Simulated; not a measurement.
# Run report: AlN, geometry relaxation (part 2 of 2)

AlN (F-43m, 2 atoms in the cell); DFT, PBE, plane waves, PAW, no spin polarisation; cutoff 420 eV, 10×10×10 k-mesh, Fermi–Dirac smearing of 0.02 eV. The structure was built on a prototype by a generator.

What the program printed, continued
```
SCF iter   1: F=—  HF=-924.210671 eV  |F-HF|=—  |Δ(HF+E_count)|=         —  Δρ=1.93e-3  dr2=9.19e-4  ethr=1.14e-5  ⟨swp⟩=1.0  Hψ=3019  notcnv=0
preconditioner: auto → none  [insulator: Δε(μ)=3.286 eV  Ē_g=15.166 eV  σ=0.020 eV  W_gap=1.00  n_scr=0 (ndim 8)  ℏωp=22.7 eV  f_vac=0.000  D(μ)=0.00/eV (n_scr^D=0)  ε∞_Penn≈3.2]
SCF iter   2: F=—  HF=-924.210443 eV  |F-HF|=—  |Δ(HF+E_count)|=   2.28e-4  Δρ=9.15e-4  dr2=1.25e-4  ethr=1.14e-5  ⟨swp⟩=2.2  Hψ=706  notcnv=0
SCF iter   3: F=—  HF=-924.210456 eV  |F-HF|=—  |Δ(HF+E_count)|=   1.31e-5  Δρ=1.82e-4  dr2=5.05e-6  ethr=1.57e-6  ⟨swp⟩=2.5  Hψ=541  notcnv=0
SCF iter   4: F=-924.210455 eV  HF=-924.210455 eV  |F-HF|=2.19e-8  |Δ(HF+E_count)|=   1.17e-6  Δρ=1.62e-5  dr2=2.74e-8  ethr=2.50e-9  ⟨swp⟩=2.5  Hψ=1358  notcnv=0
SCF 7 converged in 4 iterations: F = -924.210455 eV  dr2 = 2.74e-8
relax step   7: F+E_penalty+E_count = -924.21045484 eV  Δ(F+E_penalty+E_count) = -5.116e-4 eV  max|allowed force component| = 1.399e-16 eV/Å  Δτ_max = 0.0000 Å  P = +0.141 GPa  Ω = 21.326 Å³  energy of the carried Pulay correction = -5.744e-4 eV  (4 SCF iters, dr2 threshold 2.00e-7 eV, accepted)
Crystal: 2 atoms, lattice volume = 21.341 Å³
iter 1 solved again at ethr=8.05e-8 eV; its pass at ethr=3.10e-3 eV (dr2=6.44e-6 eV) is discarded
SCF iter   1: F=—  HF=-924.210360 eV  |F-HF|=—  |Δ(HF+E_count)|=         —  Δρ=1.58e-4  dr2=6.50e-6  ethr=8.05e-8  ⟨swp⟩=1.0  Hψ=2979  notcnv=0
preconditioner: auto → none  [insulator: Δε(μ)=3.310 eV  Ē_g=15.170 eV  σ=0.020 eV  W_gap=1.00  n_scr=0 (ndim 8)  ℏωp=22.7 eV  f_vac=0.000  D(μ)=0.00/eV (n_scr^D=0)  ε∞_Penn≈3.2]
SCF iter   2: F=—  HF=-924.210412 eV  |F-HF|=—  |Δ(HF+E_count)|=   5.17e-5  Δρ=7.99e-5  dr2=8.97e-7  ethr=8.05e-8  ⟨swp⟩=2.3  Hψ=542  notcnv=0
SCF iter   3: F=—  HF=-924.210411 eV  |F-HF|=—  |Δ(HF+E_count)|=   2.51e-7  Δρ=1.91e-5  dr2=5.63e-8  ethr=1.12e-8  ⟨swp⟩=2.5  Hψ=541  notcnv=0
SCF iter   4: F=-924.210411 eV  HF=-924.210411 eV  |F-HF|=4.67e-10  |Δ(HF+E_count)|=   6.67e-9  Δρ=2.07e-6  dr2=4.93e-10  ethr=6.19e-10  ⟨swp⟩=4.0  Hψ=1069  notcnv=0
SCF 8 converged in 4 iterations: F = -924.210411 eV  dr2 = 4.93e-10
relax step   8: F+E_penalty+E_count = -924.21041126 eV  Δ(F+E_penalty+E_count) = +4.358e-5 eV  max|allowed force component| = 1.515e-16 eV/Å  Δτ_max = 0.0000 Å  P = +0.002 GPa  Ω = 21.341 Å³  energy of the carried Pulay correction = -6.248e-4 eV  (4 SCF iters, dr2 threshold 4.95e-8 eV, accepted)
iter 1 solved again at ethr=6.58e-8 eV; its pass at ethr=3.10e-3 eV (dr2=5.26e-6 eV) is discarded
SCF iter   1: F=—  HF=-924.211047 eV  |F-HF|=—  |Δ(HF+E_count)|=         —  Δρ=5.90e-5  dr2=1.08e-7  ethr=6.58e-8  ⟨swp⟩=3.0  Hψ=3815  notcnv=0
preconditioner: auto → none  [insulator: Δε(μ)=3.312 eV  Ē_g=15.171 eV  σ=0.020 eV  W_gap=1.00  n_scr=0 (ndim 8)  ℏωp=22.7 eV  f_vac=0.000  D(μ)=0.00/eV (n_scr^D=0)  ε∞_Penn≈3.2]
SCF iter   2: F=—  HF=-924.211100 eV  |F-HF|=—  |Δ(HF+E_count)|=   5.37e-5  Δρ=2.86e-5  dr2=3.12e-8  ethr=1.35e-9  ⟨swp⟩=2.0  Hψ=564  notcnv=0
SCF iter   3: F=—  HF=-924.211101 eV  |F-HF|=—  |Δ(HF+E_count)|=   1.24e-7  Δρ=1.20e-5  dr2=5.38e-9  ethr=3.90e-10  ⟨swp⟩=2.6  Hψ=549  notcnv=0
SCF iter   4: F=—  HF=-924.211101 eV  |F-HF|=—  |Δ(HF+E_count)|=   2.35e-8  Δρ=8.86e-7  dr2=4.05e-11  ethr=6.73e-11  ⟨swp⟩=2.0  Hψ=564  notcnv=0
SCF iter   5: F=-924.211101 eV  HF=-924.211101 eV  |F-HF|=3.64e-12  |Δ(HF+E_count)|=  1.00e-10  Δρ=1.76e-7  dr2=1.49e-12  ethr=1.00e-12  ⟨swp⟩=4.3  Hψ=1144  notcnv=0
SCF 9 converged in 5 iterations: F = -924.211101 eV  dr2 = 1.49e-12
relax step   9: F+E_penalty+E_count = -924.21110052 eV  Δ(F+E_penalty+E_count) = -6.893e-4 eV  max|allowed force component| = 1.422e-16 eV/Å  Δτ_max = 0.0000 Å  P = +0.015 GPa  Ω = 21.341 Å³  stress off target by 1.54e-2 GPa  SCF on the basis re-selected at this cell (its energy is not comparable with the rows above)  (5 SCF iters)
```

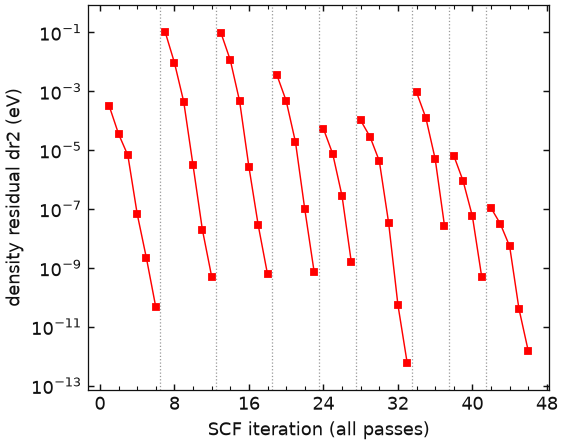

Figure 1. Convergence of the self-consistent field: density residual dr2 against the SCF iteration. The dotted lines part the SCF passes of the relaxation: geometry steps, rejected trials and re-solves on a re-selected basis. The 9 passes take 4 to 6 iterations each, 46 in all.

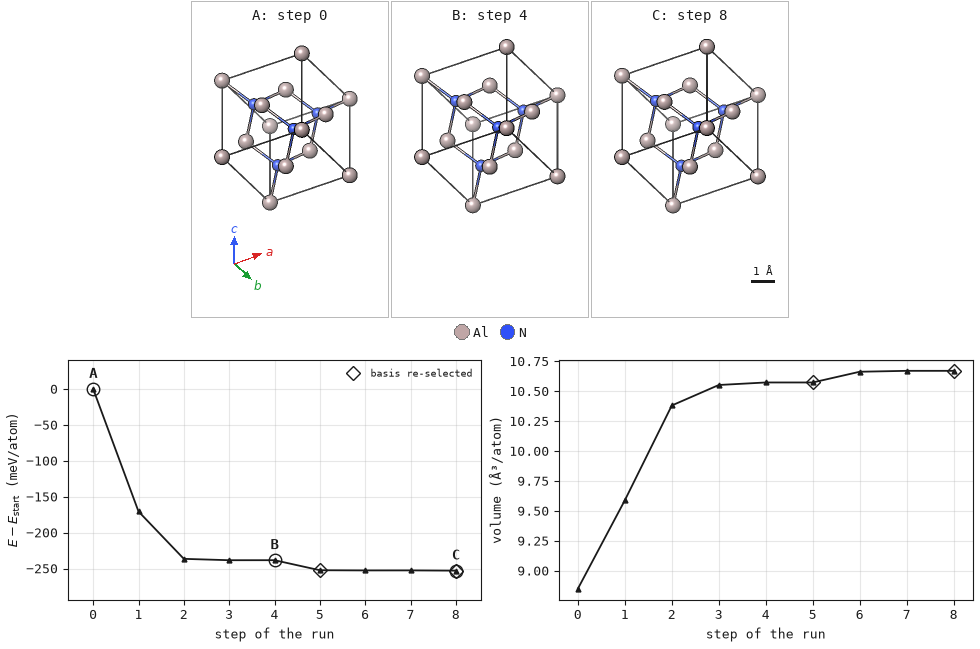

Figure 2. Frames of the relaxation (ball-and-stick view of the cell 4 times as large as that of the calculation, set on its symmetry axes, seen at an oblique angle) above the curves, on which the letters mark them (the first geometry is step 0 here and step 1 in the log).

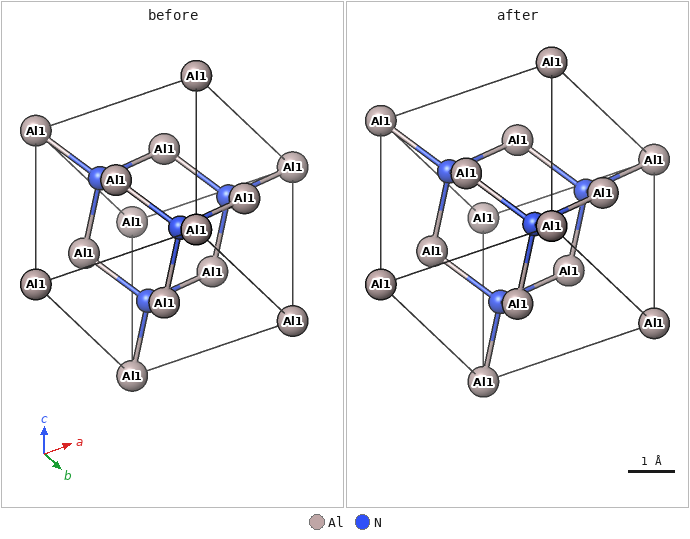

Figure 3. Before (left) and after (right) the relaxation, at one scale (ball-and-stick view of the cell 4 times as large as that of the calculation, set on its symmetry axes, seen at an oblique angle). The atoms keep their places relative to the cell (all moves are under 0.005 Å). The volume changes by +20.6 %, with a = b = c 4.137 → 4.403 Å (+6.4 %). Among the contacts that change: Al1–N2 1.791 → 1.907 Å. The space group stays F-43m (No. 216). The energy falls by 253 meV per atom in 6 geometry steps. All forces vanish by symmetry, so only the cell relaxes. The pressure goes from 51.76 to 0.02 GPa. The energy change given includes the shifts at the re-selections in mid-walk, which come without any move. A last SCF at the same geometry on a re-selected plane-wave basis shifts the energy by −0.3 meV per atom. (Atoms are counted from 1 in the order of the input.)

```
basis re-selected at this cell: Δ(F+E_penalty+E_count) = -6.893e-4 eV, ΔP = +0.013 GPa vs the last step (what re-selecting the basis moved, of the pressure what is left beyond the Pulay correction that the steps carried, after the strain that the cell walked since its last selection, with what the two solves' SCF thresholds leave and, on support functions, any second-order correction that the steps lacked; it is no measure of the basis error at this ecutwfc). This SCF's stress stands 1.54e-2 GPa from its target on what of the cell is left free (relax.cell.stress_tol is 5.00e-2 GPa) and its largest allowed force component is 1.42e-16 eV/Å (relax.f_tol is 5.00e-3 eV/Å): within both
SCF converged after 5 iterations
Free energy (F): -924.211101 eV
Harris-Foulkes:  -924.211101 eV  (|F-HF|=3.64e-12)
Internal energy: -924.211101 eV  (E = F + TS)
E sigma→0 (E₀):  -924.211101 eV
Fermi energy:    8.389373 eV
--- Per-component energies (eV) ---
  E_band       = 13.743261
  E_kinetic    = 158.451037
  E_local      = -224.992593  (includes V_loc(G=0)·N_el)
  E_nonlocal   = 55.303479
  E_hartree    = 77.845352
  E_xc         = -101.544325
  E_vxc        = -107.580573  (∫ρ·V_xc dr)
  E_paw        = -595.034468  (= ΣΔE_a)
  E_vpaw       = -23.128889  (= ΣTr[D̂ρ^β])
  E_aug_tail   = 0.000097  (compensation charges beyond the density's cutoff)
  E_ewald      = -294.239680
  E_smearing   = -0.000000  (= −TS)
  E_closure    = 0.000000  (closes the sum)
  Σ components = -924.211101   (vs F -924.211101, Δ=0.00e0)
--- Forces (eV/Å), atoms counted from 1 ---
  atom   1  Al     0.00000000    -0.00000000    -0.00000000
  atom   2  N     -0.00000000     0.00000000     0.00000000
  max |Σ_I F_I| component: 6.94e-17 eV/Å
--- Stress (GPa, compression-positive) ---
        0.015351      -0.000000      -0.000000
       -0.000000       0.015351      -0.000000
       -0.000000      -0.000000       0.015351
  P = ⅓ Tr σ = 0.0154 GPa (0.154 kbar)
--- Relaxed structure (7 steps of the walk, 7 accepted, 2 SCFs on fresh bases) ---
  F+E_penalty+E_count = -924.21110052 eV   max|allowed force component| = 1.422e-16 eV/Å   (the final SCF, on the basis selected at the relaxed cell)
  cell:  # Å, volume = 21.3407 Å³
    - [7.230946995193686e-33, 2.20153942191028, 2.20153942191028]
    - [2.20153942191028, -5.579491580602027e-34, 2.20153942191028]
    - [2.20153942191028, 2.20153942191028, 1.5215909716565306e-33]
  atoms:
    - { symbol: Al, position: [-1.4985113687335288e-34, 3.2055534457374186e-34, 4.059074484239365e-34] }
    - { symbol: N, position: [0.25, 0.25, 0.25] }
```

Trajectory as extended XYZ (Å, eV, eV/Å), 9 frames, from step=1 to step=9
```
2
Lattice="0.0000 2.0684 2.0684 2.0684 0.0000 2.0684 2.0684 2.0684 0.0000" Properties=species:S:1:pos:R:3:forces:R:3 step=1 energy=-923.70514 pressure_GPa=51.76
Al    0.0000    0.0000    0.0000    0.0000   0.0000   0.0000
N     1.0342    1.0342    1.0342    0.0000   0.0000   0.0000
2
Lattice="0.0000 2.1245 2.1245 2.1245 0.0000 2.1245 2.1245 2.1245 0.0000" Properties=species:S:1:pos:R:3:forces:R:3 step=2 energy=-924.04631 pressure_GPa=24.73
Al    0.0000    0.0000    0.0000    0.0000   0.0000   0.0000
N     1.0622    1.0622    1.0622    0.0000   0.0000   0.0000
2
Lattice="0.0000 2.1814 2.1814 2.1814 0.0000 2.1814 2.1814 2.1814 0.0000" Properties=species:S:1:pos:R:3:forces:R:3 step=3 energy=-924.17822 pressure_GPa=4.06
Al    0.0000    0.0000    0.0000    0.0000   0.0000   0.0000
N     1.0907    1.0907    1.0907    0.0000   0.0000   0.0000
2
Lattice="0.0000 2.1934 2.1934 2.1934 0.0000 2.1934 2.1934 2.1934 0.0000" Properties=species:S:1:pos:R:3:forces:R:3 step=4 energy=-924.18202 pressure_GPa=0.44
Al    0.0000    0.0000    0.0000    0.0000   0.0000   0.0000
N     1.0967    1.0967    1.0967    0.0000   0.0000   0.0000
2
Lattice="0.0000 2.1948 2.1948 2.1948 0.0000 2.1948 2.1948 2.1948 0.0000" Properties=species:S:1:pos:R:3:forces:R:3 step=5 energy=-924.18196 pressure_GPa=0.01
Al    0.0000    0.0000    0.0000    0.0000   0.0000   0.0000
N     1.0974    1.0974    1.0974    0.0000   0.0000   0.0000
2
Lattice="0.0000 2.1948 2.1948 2.1948 0.0000 2.1948 2.1948 2.1948 0.0000" Properties=species:S:1:pos:R:3:forces:R:3 step=6 energy=-924.20994 pressure_GPa=1.81
Al    0.0000    0.0000    0.0000    0.0000   0.0000   0.0000
N     1.0974    1.0974    1.0974    0.0000   0.0000   0.0000
2
Lattice="0.0000 2.2010 2.2010 2.2010 0.0000 2.2010 2.2010 2.2010 0.0000" Properties=species:S:1:pos:R:3:forces:R:3 step=7 energy=-924.21046 pressure_GPa=0.14
Al    0.0000    0.0000    0.0000    0.0000   0.0000   0.0000
N     1.1005    1.1005    1.1005    0.0000   0.0000   0.0000
2
Lattice="0.0000 2.2015 2.2015 2.2015 0.0000 2.2015 2.2015 2.2015 0.0000" Properties=species:S:1:pos:R:3:forces:R:3 step=8 energy=-924.21041 pressure_GPa=0.00
Al    0.0000    0.0000    0.0000    0.0000   0.0000   0.0000
N     1.1008    1.1008    1.1008    0.0000   0.0000   0.0000
2
Lattice="0.0000 2.2015 2.2015 2.2015 0.0000 2.2015 2.2015 2.2015 0.0000" Properties=species:S:1:pos:R:3:forces:R:3 step=9 energy=-924.21110 pressure_GPa=0.02
Al    0.0000    0.0000    0.0000    0.0000   0.0000   0.0000
N     1.1008    1.1008    1.1008    0.0000   0.0000   0.0000
```

This output came from the following input.

Input file
```yaml
crystal:
  lattice:
    - [0.0, 2.0684150744, 2.0684150744]
    - [2.0684150744, 0.0, 2.0684150744]
    - [2.0684150744, 2.0684150744, 0.0]
  atoms:
    - { symbol: Al, position: [0.0, 0.0, 0.0] }
    - { symbol: "N", position: [0.25, 0.25, 0.25] }
kpoints:
  mp_grid: { grid: [10, 10, 10] }
hamiltonian:
  xc: pbe
scf:
  occupations: { method: fermi_dirac, width: 0.02 }
relax:
  f_tol: 0.005
  cell: {}
```

Launched with:
```bash
dft run input.yaml --threads 8 --pin off --max-ram 12902MiB --backend cpu --events-out ev --progress --plain --runs-dir out
```

Results in brief

```csv
quantity,value
outcome,converged
space group (tolerance 0.01 Å),F-43m (216)
electrons treated,8
free energy,−924.2111 eV
Fermi energy,8.389 eV
pressure,0.02 GPa
final volume,21.34 Å³
largest force (length of the vector) at the end,under 0.001 eV/Å
final cell,"a = 3.113 Å, b = 3.113 Å, c = 3.113 Å, α = 60.00°, β = 60.00°, γ = 60.00°"
hardware,"8 threads of Intel Xeon (Granite Rapids), 64 GiB of memory available, shared host"
wall time,1.4 s (CPU time 6.1 s)
peak memory,0.34 GiB
```
